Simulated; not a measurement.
System: Rb (space group P6_3/mmc).

Method: plane-wave DFT, scalar-relativistic PAW made under PBE with cores redone for the functional, no dispersion; the given relaxed cell is scaled uniformly, energy at zero smearing counts from the unscaled cell, pressure at the given Fermi-Dirac smearing is positive in compression. All runs: no spin polarisation.

smearing width 0.1 eV; k mesh 8×8×3.

Settings that differ: r2SCAN: wave cutoff 500 eV; PBE: wave cutoff 420 eV; V(given) differs: r2SCAN 95.37 Å³/atom, PBE 91.29 Å³/atom.

Predict the energy change per atom against V/V(given), with one curve for each functional. The cases: r2SCAN; PBE.

The fitted equilibrium volumes, smallest first, are PBE 91.45, r2SCAN 95.45 Å³/atom. The fitted bulk moduli, smallest first, are r2SCAN 2.64, PBE 2.77 GPa.

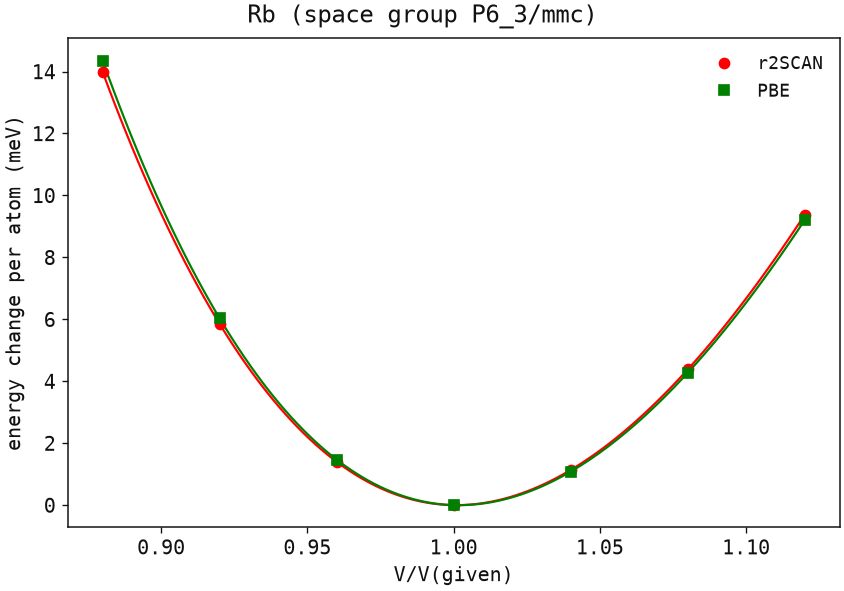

Time and hardware: 14 timed runs behind this (inputs of 4 atoms) took 6.8 to 49 s of wall time each (median 21 s), on one thread of Intel Xeon Platinum 8259CL (Skylake/Cascade Lake). The hosts were shared, and the program was a development build.
